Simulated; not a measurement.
Geometry relaxation of ZnO (part 2 of 2)

Continued. System: ZnO (P6₃mc, 4 atoms in the cell). Method: DFT, PBE, PAW with the program's default frozen-core files, scalar-relativistic, no spin polarisation; cutoff 420 eV, 13×13×7 k-mesh, Fermi–Dirac smearing of 0.08 eV. The structure was built on a prototype by a generator; it need not be a known phase. Its volume is 0.91 times that of the source entry. It belongs to a series of runs on one base structure; here: wurtzite relaxed under pressure, PAW files.

Geometry of the input (Å; fractional positions):
```
2.9268  0.0000  0.0000
-1.4634  2.5346  0.0000
0.0000  0.0000  4.7706
Zn 0.3333  0.6667  0.0000
Zn 0.6667  0.3333  0.5000
O  0.3333  0.6667  0.3760
O  0.6667  0.3333  0.8760
```

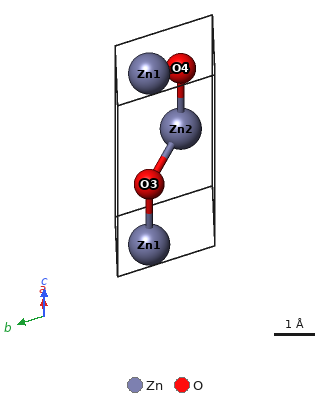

**Figure 1.** The geometry at step 6 of the log (ball-and-stick view of the cell of the calculation, seen at an oblique angle; atoms are numbered from 1 in the order of the input).

What the program printed, continued:
```
relax step  12: F+E_penalty+E_count = -7771.33844962 eV  Δ(F+E_penalty+E_count) = +7.159e-3 eV  max|allowed force component| = 2.013e-3 eV/Å  Δτ_max = 0.0016 Å  P = +70.001 GPa  Ω = 36.223 Å³  energy of the carried Pulay correction = +4.306e-4 eV  (6 SCF iters, dr2 threshold 1.21e-7 eV, accepted)
preconditioner: auto → none  [insulator: Δε(μ)=1.146 eV  Ē_g=14.744 eV  σ=0.080 eV  W_gap=1.00  n_scr=10 (ndim 8)  ℏωp=37.0 eV  f_vac=0.000  D(μ)=0.00/eV (n_scr^D=0)  ε∞_Penn≈7.3]
SCF 13 converged in 7 iterations: F = -7771.338099 eV  dr2 = 6.73e-13
relax step  13: F+E_penalty+E_count = -7771.33809880 eV  Δ(F+E_penalty+E_count) = +3.508e-4 eV  max|allowed force component| = 1.009e-3 eV/Å  Δτ_max = 0.0000 Å  P = +70.008 GPa  Ω = 36.223 Å³  stress off target by 6.33e-2 GPa  SCF on the basis re-selected at this cell (its energy is not comparable with the rows above)  (7 SCF iters)
basis re-selected at this cell: Δ(F+E_penalty+E_count) = +3.508e-4 eV, ΔP = +0.007 GPa vs the last step (what re-selecting the basis moved, of the pressure what is left beyond the Pulay correction that the steps carried, after the strain that the cell walked since its last selection, with what the two solves' SCF thresholds leave and, on support functions, any second-order correction that the steps lacked; it is no measure of the basis error at this ecutwfc). This SCF's stress stands 6.33e-2 GPa from its target on what of the cell is left free (relax.cell.stress_tol is 3.50e-2 GPa) and its largest allowed force component is 1.01e-3 eV/Å (relax.f_tol is 5.00e-3 eV/Å): not within both, so this SCF does not close the relaxation
Crystal: 4 atoms, lattice volume = 36.215 Å³
preconditioner: auto → none  [insulator: Δε(μ)=1.145 eV  Ē_g=14.743 eV  σ=0.080 eV  W_gap=1.00  n_scr=10 (ndim 8)  ℏωp=37.0 eV  f_vac=0.000  D(μ)=0.00/eV (n_scr^D=0)  ε∞_Penn≈7.3]
SCF 14 converged in 6 iterations: F = -7771.334957 eV  dr2 = 6.64e-12
relax step  14: F+E_penalty+E_count = -7771.33495694 eV  Δ(F+E_penalty+E_count) = +3.142e-3 eV  max|allowed force component| = 1.734e-4 eV/Å  Δτ_max = 0.0005 Å  P = +70.001 GPa  Ω = 36.215 Å³  energy of the carried Pulay correction = +4.113e-5 eV  (6 SCF iters, accepted)
iter 1 solved again at ethr=1.86e-7 eV; its pass at ethr=3.10e-3 eV (dr2=6.70e-5 eV) is discarded
SCF iter   1: F=—  HF=-7771.334157 eV  |F-HF|=—  |Δ(HF+E_count)|=         —  Δρ=3.25e-5  dr2=1.21e-7  ethr=1.86e-7  ⟨swp⟩=3.0  Hψ=13160  notcnv=0
preconditioner: auto → none  [insulator: Δε(μ)=1.145 eV  Ē_g=14.744 eV  σ=0.080 eV  W_gap=1.00  n_scr=10 (ndim 8)  ℏωp=37.0 eV  f_vac=0.000  D(μ)=0.00/eV (n_scr^D=0)  ε∞_Penn≈7.3]
SCF iter   2: F=—  HF=-7771.334928 eV  |F-HF|=—  |Δ(HF+E_count)|=   7.71e-4  Δρ=1.77e-5  dr2=4.88e-8  ethr=3.37e-10  ⟨swp⟩=3.4  Hψ=4672  notcnv=0
SCF iter   3: F=—  HF=-7771.334928 eV  |F-HF|=—  |Δ(HF+E_count)|=   6.96e-9  Δρ=1.06e-5  dr2=1.56e-8  ethr=1.36e-10  ⟨swp⟩=2.0  Hψ=3158  notcnv=0
SCF iter   4: F=—  HF=-7771.334928 eV  |F-HF|=—  |Δ(HF+E_count)|=  4.42e-10  Δρ=6.71e-6  dr2=5.56e-9  ethr=4.34e-11  ⟨swp⟩=1.0  Hψ=1848  notcnv=0
SCF iter   5: F=—  HF=-7771.334928 eV  |F-HF|=—  |Δ(HF+E_count)|=   1.19e-9  Δρ=1.80e-6  dr2=3.92e-10  ethr=1.54e-11  ⟨swp⟩=2.0  Hψ=3353  notcnv=0
SCF iter   6: F=—  HF=-7771.334928 eV  |F-HF|=—  |Δ(HF+E_count)|=  8.28e-11  Δρ=8.79e-7  dr2=9.31e-11  ethr=1.09e-12  ⟨swp⟩=1.0  Hψ=1848  notcnv=0
SCF iter   7: F=—  HF=-7771.334928 eV  |F-HF|=—  |Δ(HF+E_count)|=  8.19e-12  Δρ=4.51e-7  dr2=2.51e-11  ethr=1.00e-12  ⟨swp⟩=1.0  Hψ=1848  notcnv=0
SCF iter   8: F=-7771.334928 eV  HF=-7771.334928 eV  |F-HF|=9.09e-13  |Δ(HF+E_count)|=  4.55e-12  Δρ=2.14e-7  dr2=5.51e-12  ethr=1.00e-12  ⟨swp⟩=5.0  Hψ=7992  notcnv=0
SCF 15 converged in 8 iterations: F = -7771.334928 eV  dr2 = 5.51e-12
relax step  15: F+E_penalty+E_count = -7771.33492826 eV  Δ(F+E_penalty+E_count) = +2.869e-5 eV  max|allowed force component| = 4.983e-5 eV/Å  Δτ_max = 0.0000 Å  P = +70.001 GPa  Ω = 36.215 Å³  stress off target by 5.37e-3 GPa  SCF on the basis re-selected at this cell (its energy is not comparable with the rows above)  (8 SCF iters)
basis re-selected at this cell: Δ(F+E_penalty+E_count) = +2.869e-5 eV, ΔP = -0.000 GPa vs the last step (what re-selecting the basis moved, of the pressure what is left beyond the Pulay correction that the steps carried, after the strain that the cell walked since its last selection, with what the two solves' SCF thresholds leave and, on support functions, any second-order correction that the steps lacked; it is no measure of the basis error at this ecutwfc). This SCF's stress stands 5.37e-3 GPa from its target on what of the cell is left free (relax.cell.stress_tol is 3.50e-2 GPa) and its largest allowed force component is 4.98e-5 eV/Å (relax.f_tol is 5.00e-3 eV/Å): within both
SCF converged after 8 iterations
Free energy (F): -7771.334928 eV
Harris-Foulkes:  -7771.334928 eV  (|F-HF|=9.09e-13)
Internal energy: -7771.334919 eV  (E = F + TS)
E sigma→0 (E₀):  -7771.334924 eV
Entropy (-TS):   -0.000009 eV (-0.002 meV/atom)
Fermi energy:    12.607196 eV
--- Per-component energies (eV) ---
  E_band       = 192.433278
  E_kinetic    = 628.478217
  E_local      = -3534.593507  (includes V_loc(G=0)·N_el)
  E_nonlocal   = 1336.059689
  E_hartree    = 1466.556953
  E_xc         = -426.381734
  E_vxc        = -298.597613  (∫ρ·V_xc dr)
  E_paw        = -3977.500203  (= ΣΔE_a)
  E_vpaw       = -872.031710  (= ΣTr[D̂ρ^β])
  E_aug_tail   = 0.004348  (compensation charges beyond the density's cutoff)
  E_ewald      = -3263.958681
  E_smearing   = -0.000009  (= −TS)
  E_closure    = 0.000000  (closes the sum)
  Σ components = -7771.334928   (vs F -7771.334928, Δ=0.00e0)
--- Forces (eV/Å), atoms counted from 1 ---
  atom   1  Zn    -0.00000000    -0.00000000     0.00010272
  atom   2  Zn     0.00000000     0.00000000     0.00010272
  atom   3  O     -0.00000000    -0.00000000     0.00000307
  atom   4  O      0.00000000     0.00000000     0.00000307
  max |Σ_I F_I| component: 2.12e-4 eV/Å
--- Stress (GPa, compression-positive) ---
       69.998305      -0.000000      -0.000000
       -0.000000      69.998305      -0.000000
       -0.000000      -0.000000      70.005369
  P = ⅓ Tr σ = 70.0007 GPa (700.007 kbar)
--- Band table (eV; the first three rows and the last of 84) ---
  k-point 0: bands = ["-8.5820", "-7.5870", "3.2241", "3.9451", "4.9122", "4.9122", "5.3156", "5.3156", "6.4852", "6.4852", "6.7583", "6.7857", "6.7857", "10.7141", "10.7141", "11.1538", "11.9142", "11.9142", "13.0594", "19.0079", "19.9431", "25.0946"]
  k-point 1: bands = ["-8.5378", "-7.6423", "3.2494", "3.9005", "4.9284", "4.9284", "5.2912", "5.2912", "6.5008", "6.5008", "6.7717", "6.7717", "6.9298", "10.7237", "10.7759", "10.7759", "11.8559", "11.8559", "13.4996", "18.3829", "20.5178", "24.7384"]
  k-point 2: bands = ["-8.4115", "-7.7933", "3.3275", "3.7801", "4.9758", "4.9758", "5.2255", "5.2255", "6.5440", "6.5440", "6.7318", "6.7318", "7.4132", "9.8922", "10.9462", "10.9462", "11.6923", "11.6923", "14.3675", "17.4094", "21.3548", "23.9497"]
  k-point 83: bands = ["-6.9738", "-6.9534", "4.1472", "4.1809", "4.3827", "4.5289", "5.6814", "5.7402", "6.3628", "6.4077", "7.1164", "7.1345", "7.5830", "7.6780", "8.5922", "9.1274", "9.7066", "9.8013", "19.1136", "19.5490", "20.8238", "20.8485"]
--- Relaxed structure (12 steps of the walk, 12 accepted, 3 SCFs on fresh bases) ---
  F+E_penalty+E_count = -7771.33492826 eV   max|allowed force component| = 4.983e-5 eV/Å   (the final SCF, on the basis selected at the relaxed cell)
  cell:  # Å, volume = 36.2153 Å³
    - [2.809942702488548, 0.0, -5.670316208449775e-85]
    - [-1.404971351244274, 2.4334817635337815, 2.835077253378056e-85]
    - [-9.242615419791474e-85, -1.5217438167495059e-89, 5.296228411673687]
  atoms:
    - { symbol: Zn, position: [0.3333333333333333, 0.6666666666666666, 0.02036651506188577] }
    - { symbol: Zn, position: [0.6666666666666666, 0.3333333333333333, 0.5203665150618857] }
    - { symbol: O, position: [0.3333333333333333, 0.6666666666666666, 0.35563348493811414] }
    - { symbol: O, position: [0.6666666666666666, 0.3333333333333333, 0.8556334849381145] }
```

File rho_z.tsv:
```
# z_ang	rho[e/angstrom^3]
# format = dft-planar-average/11
# lattice	2.809942702	0.000000000	-0.000000000
# lattice	-1.404971351	2.433481764	0.000000000
# lattice	-0.000000000	-0.000000000	5.296228412
# sites	4
# site	30	0.000000000	1.622321176	0.107865716
# site	30	1.404971351	0.811160588	2.755979922
# site	8	-0.000000000	1.622321176	1.883516167
# site	8	1.404971351	0.811160588	4.531630373
0.000000	2.240108e0
0.147117	2.379567e0
0.294235	1.765665e0
0.441352	9.870277e-1
0.588470	5.108519e-1
0.735587	3.061661e-1
0.882705	2.321502e-1
1.029822	2.272913e-1
1.176940	2.807068e-1
1.324057	4.005521e-1
1.471175	5.999047e-1
1.618292	8.437298e-1
1.765409	1.052240e0
1.912527	1.153353e0
2.059644	1.127282e0
2.206762	1.053140e0
2.353879	1.137584e0
2.500997	1.595664e0
2.648114	2.240108e0
2.795232	2.379567e0
2.942349	1.765665e0
3.089467	9.870277e-1
3.236584	5.108519e-1
3.383701	3.061661e-1
3.530819	2.321502e-1
3.677936	2.272913e-1
3.825054	2.807068e-1
3.972171	4.005521e-1
4.119289	5.999047e-1
4.266406	8.437298e-1
4.413524	1.052240e0
4.560641	1.153353e0
4.707759	1.127282e0
4.854876	1.053140e0
5.001993	1.137584e0
5.149111	1.595664e0
```

File v_z.tsv:
```
# z_ang	v_es[eV]	v_tot[eV]
# format = dft-planar-average/11
# xc	pbe
# density_cutoff_ev	1680
# datasets	Zn=:simpson_from_first_knot:soft	O=:simpson_from_first_knot:soft
# lattice	2.809942702	0.000000000	-0.000000000
# lattice	-1.404971351	2.433481764	0.000000000
# lattice	-0.000000000	-0.000000000	5.296228412
# sites	4
# site	30	0.000000000	1.622321176	0.107865716
# site	30	1.404971351	0.811160588	2.755979922
# site	8	-0.000000000	1.622321176	1.883516167
# site	8	1.404971351	0.811160588	4.531630373
0.000000	-2.006175e-2	-1.458918e1
0.147117	-1.014990e-1	-1.422776e1
0.294235	7.126522e-1	-1.269527e1
0.441352	2.343797e0	-9.946537e0
0.588470	4.672558e0	-6.252811e0
0.735587	7.406508e0	-2.104130e0
0.882705	1.020950e1	1.358076e0
1.029822	1.236771e1	3.491817e0
1.176940	1.309905e1	3.906576e0
1.324057	1.181890e1	1.733069e0
1.471175	9.577660e0	-1.536396e0
1.618292	7.260982e0	-4.829832e0
1.765409	5.147482e0	-7.759111e0
1.912527	3.147507e0	-1.033413e1
2.059644	1.359258e0	-1.253694e1
2.206762	2.573683e-1	-1.408180e1
2.353879	-1.748935e-1	-1.486557e1
2.500997	3.532882e-2	-1.471793e1
2.648114	-2.006175e-2	-1.458918e1
2.795232	-1.014990e-1	-1.422776e1
2.942349	7.126522e-1	-1.269527e1
3.089467	2.343797e0	-9.946537e0
3.236584	4.672558e0	-6.252811e0
3.383701	7.406508e0	-2.104130e0
3.530819	1.020950e1	1.358076e0
3.677936	1.236771e1	3.491817e0
3.825054	1.309905e1	3.906576e0
3.972171	1.181890e1	1.733069e0
4.119289	9.577660e0	-1.536396e0
4.266406	7.260982e0	-4.829832e0
4.413524	5.147482e0	-7.759111e0
4.560641	3.147507e0	-1.033413e1
4.707759	1.359258e0	-1.253694e1
4.854876	2.573683e-1	-1.408180e1
5.001993	-1.748935e-1	-1.486557e1
5.149111	3.532882e-2	-1.471793e1
```

Trajectory as extended XYZ (Å, eV, eV/Å), 15 frames, from step=1 to step=15:
```
4
Lattice="2.9268 0.0000 0.0000 -1.4634 2.5346 0.0000 0.0000 0.0000 4.7706" Properties=species:S:1:pos:R:3:forces:R:3 step=1 energy=-7770.82768 pressure_GPa=89.11
Zn    0.0000    1.6898    0.0000    0.0000   0.0000   0.0840
Zn    1.4634    0.8449    2.3853    0.0000   0.0000   0.0840
O     0.0000    1.6898    1.7938    0.0000   0.0000  -0.0841
O     1.4634    0.8449    4.1791    0.0000   0.0000  -0.0841
4
Lattice="2.9552 0.0000 0.0000 -1.4776 2.5593 0.0000 0.0000 0.0000 4.8216" Properties=species:S:1:pos:R:3:forces:R:3 step=2 energy=-7771.37517 pressure_GPa=75.55
Zn    0.0000    1.7062    0.0009    0.0000   0.0000   0.0653
Zn    1.4776    0.8531    2.4117    0.0000   0.0000   0.0653
O     0.0000    1.7062    1.8120    0.0000   0.0000  -0.0654
O     1.4776    0.8531    4.2228    0.0000   0.0000  -0.0654
4
Lattice="2.9667 0.0000 0.0000 -1.4833 2.5692 0.0000 0.0000 0.0000 4.8450" Properties=species:S:1:pos:R:3:forces:R:3 step=3 energy=-7771.58320 pressure_GPa=70.25
Zn    0.0000    1.7128    0.0020    0.0000   0.0000   0.0490
Zn    1.4833    0.8564    2.4246    0.0000   0.0000   0.0490
O     0.0000    1.7128    1.8197    0.0000   0.0000  -0.0491
O     1.4833    0.8564    4.2422    0.0000   0.0000  -0.0491
4
Lattice="2.9657 0.0000 0.0000 -1.4828 2.5683 0.0000 0.0000 0.0000 4.8486" Properties=species:S:1:pos:R:3:forces:R:3 step=4 energy=-7771.58413 pressure_GPa=70.21
Zn    0.0000    1.7122    0.0031    0.0000   0.0000   0.0419
Zn    1.4828    0.8561    2.4274    0.0000   0.0000   0.0419
O     0.0000    1.7122    1.8199    0.0000   0.0000  -0.0420
O     1.4828    0.8561    4.2442    0.0000   0.0000  -0.0420
4
Lattice="2.9578 0.0000 0.0000 -1.4789 2.5615 0.0000 0.0000 0.0000 4.8891" Properties=species:S:1:pos:R:3:forces:R:3 step=5 energy=-7771.63368 pressure_GPa=68.83
Zn    0.0000    1.7077    0.0107    0.0000   0.0000   0.0941
Zn    1.4789    0.8538    2.4552    0.0000   0.0000   0.0941
O     0.0000    1.7077    1.8276    0.0000   0.0000  -0.0943
O     1.4789    0.8538    4.2722    0.0000   0.0000  -0.0943
4
Lattice="2.9016 0.0000 0.0000 -1.4508 2.5128 0.0000 0.0000 0.0000 5.1219" Properties=species:S:1:pos:R:3:forces:R:3 step=6 energy=-7771.77311 pressure_GPa=62.78
Zn    0.0000    1.6752    0.0600    0.0000   0.0000   0.1428
Zn    1.4508    0.8376    2.6209    0.0000   0.0000   0.1428
O     0.0000    1.6752    1.8659    0.0000   0.0000  -0.1432
O     1.4508    0.8376    4.4268    0.0000   0.0000  -0.1432
4
Lattice="2.8524 0.0000 0.0000 -1.4262 2.4702 0.0000 0.0000 0.0000 5.2137" Properties=species:S:1:pos:R:3:forces:R:3 step=7 energy=-7771.53312 pressure_GPa=66.53
Zn    0.0000    1.6468    0.0848    0.0000   0.0000   0.1476
Zn    1.4262    0.8234    2.6916    0.0000   0.0000   0.1476
O     0.0000    1.6468    1.8756    0.0000   0.0000  -0.1479
O     1.4262    0.8234    4.4825    0.0000   0.0000  -0.1479
4
Lattice="2.8300 0.0000 0.0000 -1.4150 2.4509 0.0000 0.0000 0.0000 5.2357" Properties=species:S:1:pos:R:3:forces:R:3 step=8 energy=-7771.35662 pressure_GPa=69.95
Zn    0.0000    1.6339    0.0964    0.0000   0.0000  -0.0216
Zn    1.4150    0.8170    2.7143    0.0000   0.0000  -0.0216
O     0.0000    1.6339    1.8722    0.0000   0.0000   0.0214
O     1.4150    0.8170    4.4901    0.0000   0.0000   0.0214
4
Lattice="2.8283 0.0000 0.0000 -1.4142 2.4494 0.0000 0.0000 0.0000 5.2398" Properties=species:S:1:pos:R:3:forces:R:3 step=9 energy=-7771.35020 pressure_GPa=70.00
Zn    0.0000    1.6329    0.0969    0.0000   0.0000  -0.0005
Zn    1.4142    0.8165    2.7169    0.0000   0.0000  -0.0005
O     0.0000    1.6329    1.8732    0.0000   0.0000   0.0003
O     1.4142    0.8165    4.4931    0.0000   0.0000   0.0003
4
Lattice="2.8283 0.0000 0.0000 -1.4142 2.4494 0.0000 0.0000 0.0000 5.2398" Properties=species:S:1:pos:R:3:forces:R:3 step=10 energy=-7771.36966 pressure_GPa=70.71
Zn    0.0000    1.6329    0.0969    0.0000   0.0000  -0.0107
Zn    1.4142    0.8165    2.7169    0.0000   0.0000  -0.0107
O     0.0000    1.6329    1.8732    0.0000   0.0000   0.0108
O     1.4142    0.8165    4.4931    0.0000   0.0000   0.0108
4
Lattice="2.8140 0.0000 0.0000 -1.4070 2.4370 0.0000 0.0000 0.0000 5.2843" Properties=species:S:1:pos:R:3:forces:R:3 step=11 energy=-7771.34561 pressure_GPa=70.11
Zn    0.0000    1.6247    0.1053    0.0000   0.0000   0.0099
Zn    1.4070    0.8123    2.7475    0.0000   0.0000   0.0099
O     0.0000    1.6247    1.8816    0.0000   0.0000  -0.0098
O     1.4070    0.8123    4.5237    0.0000   0.0000  -0.0098
4
Lattice="2.8109 0.0000 0.0000 -1.4055 2.4344 0.0000 0.0000 0.0000 5.2935" Properties=species:S:1:pos:R:3:forces:R:3 step=12 energy=-7771.33845 pressure_GPa=70.00
Zn    0.0000    1.6229    0.1073    0.0000   0.0000   0.0021
Zn    1.4055    0.8115    2.7540    0.0000   0.0000   0.0021
O     0.0000    1.6229    1.8831    0.0000   0.0000  -0.0020
O     1.4055    0.8115    4.5298    0.0000   0.0000  -0.0020
4
Lattice="2.8109 0.0000 0.0000 -1.4055 2.4344 0.0000 0.0000 0.0000 5.2935" Properties=species:S:1:pos:R:3:forces:R:3 step=13 energy=-7771.33810 pressure_GPa=70.01
Zn    0.0000    1.6229    0.1073    0.0000   0.0000   0.0011
Zn    1.4055    0.8115    2.7540    0.0000   0.0000   0.0011
O     0.0000    1.6229    1.8831    0.0000   0.0000  -0.0010
O     1.4055    0.8115    4.5298    0.0000   0.0000  -0.0010
4
Lattice="2.8099 0.0000 0.0000 -1.4050 2.4335 0.0000 0.0000 0.0000 5.2962" Properties=species:S:1:pos:R:3:forces:R:3 step=14 energy=-7771.33496 pressure_GPa=70.00
Zn    0.0000    1.6223    0.1079    0.0000   0.0000   0.0002
Zn    1.4050    0.8112    2.7560    0.0000   0.0000   0.0002
O     0.0000    1.6223    1.8835    0.0000   0.0000  -0.0001
O     1.4050    0.8112    4.5316    0.0000   0.0000  -0.0001
4
Lattice="2.8099 0.0000 0.0000 -1.4050 2.4335 0.0000 0.0000 0.0000 5.2962" Properties=species:S:1:pos:R:3:forces:R:3 step=15 energy=-7771.33493 pressure_GPa=70.00
Zn    0.0000    1.6223    0.1079    0.0000   0.0000   0.0001
Zn    1.4050    0.8112    2.7560    0.0000   0.0000   0.0001
O     0.0000    1.6223    1.8835    0.0000   0.0000   0.0000
O     1.4050    0.8112    4.5316    0.0000   0.0000   0.0000
```

Results in brief:

```csv
quantity,value
outcome,converged
space group (tolerance 0.01 Å),P6₃mc (186)
electrons treated,36
free energy,−7771.3349 eV
Fermi energy,12.607 eV
pressure,70.00 GPa
final volume,36.22 Å³
largest force (length of the vector) at the end,under 0.001 eV/Å
final cell,"a = 2.810 Å, b = 2.810 Å, c = 5.296 Å, α = 90.00°, β = 90.00°, γ = 120.00°"
hardware,"1 thread of Arm Neoverse V1, 24 GiB of memory available, shared host"
wall time,2.4 min
peak memory,0.37 GiB
```

The cell was relaxed to the target pressure of the input; what is minimised is then the enthalpy E + pV.
